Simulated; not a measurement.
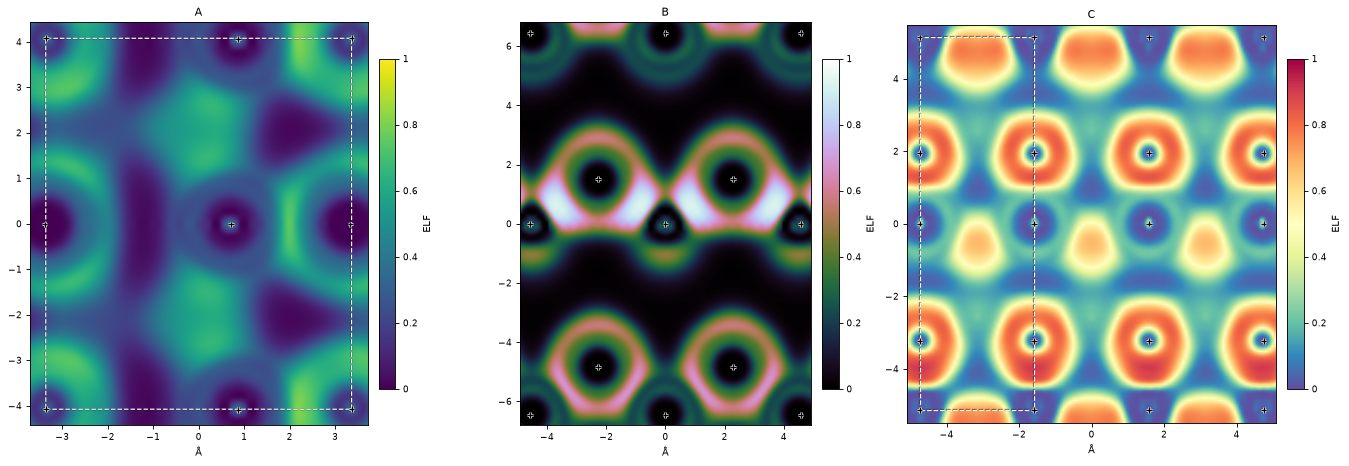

The electron localisation function of 3 systems, each on a plane through atoms (crosses mark nuclei in the plane).

All numbers below come from an electronic-structure code, DFT, r2SCAN, plane waves, PAW.

System 1: AlIn3Sb4, the (010) plane of the conventional cell. Space group Amm2; started from the ordered alloy on zincblende lattice prototype, which need not be the ambient phase.

```
Al In Sb
1.0
     4.56831    0.00000    0.00000
     0.00000    9.13466    0.00000
     0.00000    0.00000   12.90743
Al In Sb
2 6 8
Direct
  0.00000 0.00000 0.00026
  0.00000 0.50000 0.50026
  0.50000 0.75117 0.25009
  0.50000 0.25117 0.75009
  0.50000 0.24883 0.25009
  0.50000 0.74883 0.75009
  0.00000 0.00000 0.49928
  0.00000 0.50000 0.99928
  0.50000 0.00000 0.11670
  0.50000 0.50000 0.61670
  0.00000 0.74129 0.37927
  0.00000 0.24129 0.87927
  0.00000 0.25871 0.37927
  0.00000 0.75871 0.87927
  0.50000 0.50000 0.12504
  0.50000 0.00000 0.62504
```

System 2: AlGa3N4, the (101̄) plane of the conventional cell. Space group Cm; started from the ordered alloy on wurtzite lattice prototype, which need not be the ambient phase.

```
CELL_PARAMETERS angstrom
-11.64641 0.00000 0.02263
0.00000 3.16365 0.00000
2.56588 0.00000 -4.83868
ATOMIC_POSITIONS crystal
Al 0.99884 0.00000 0.66553
Al 0.49884 0.50000 0.66553
Ga 0.74859 0.00000 0.08098
Ga 0.24859 0.50000 0.08098
N 0.68383 0.50000 0.84980
N 0.18383 0.00000 0.84980
N 0.93859 0.00000 0.27837
N 0.43859 0.50000 0.27837
Ga 0.99941 0.50000 0.16645
Ga 0.49941 0.00000 0.16645
Ga 0.75068 0.50000 0.58470
Ga 0.25068 0.00000 0.58470
N 0.68860 0.00000 0.35584
N 0.18860 0.50000 0.35584
N 0.94146 0.50000 0.76833
N 0.44146 0.00000 0.76833
```

System 3: Ga4SbAs3, the (011̄) plane of the conventional cell. Space group Pm; started from the ordered alloy on wurtzite lattice prototype, which need not be the ambient phase.

```
As Sb Ga
1.0
    -6.72334    0.00000   -0.00072
     0.00000   -4.08046    0.00000
     0.00076    0.00000    7.06052
As Sb Ga
3 1 4
Direct
  0.00130 0.00000 0.32788
  0.99778 0.50000 0.83737
  0.50119 0.50000 0.16848
  0.49709 0.00000 0.66597
  0.63278 0.00000 0.31983
  0.63295 0.50000 0.84846
  0.13063 0.50000 0.16619
  0.10628 0.00000 0.66581
```

Which map belongs to which system?

Answer. Panel A is system 3, Ga4SbAs3: the plane holds As, Sb and Ga. Ga–As (2.49 Å): the ELF peaks at about 0.80 between the atoms; localised, covalent bonding. Panel B is system 1, AlIn3Sb4: the plane holds Al, In and Sb. In–Sb (2.80 Å): the ELF peaks at about 0.70 between the atoms. Panel C is system 2, AlGa3N4: the plane holds Al, N and Ga. Al–N (1.90 Å): the ELF peaks at about 0.90 between the atoms: a shared but strongly polarised pair.

Wall time of the runs with 8 atoms in the input: r2SCAN single point, 46 s; r2SCAN relaxation (2 runs), 74 s to 2.5 min each. They ran on 4 threads of Arm Neoverse V1 or Arm Neoverse V2. Launch command: `dft run input.yaml --threads 4 --pin off --max-ram 6451MiB --backend cpu --events-out ev --progress --plain --runs-dir out`. This isn't a like-for-like benchmark. The hosts were shared, and the program was a development build.
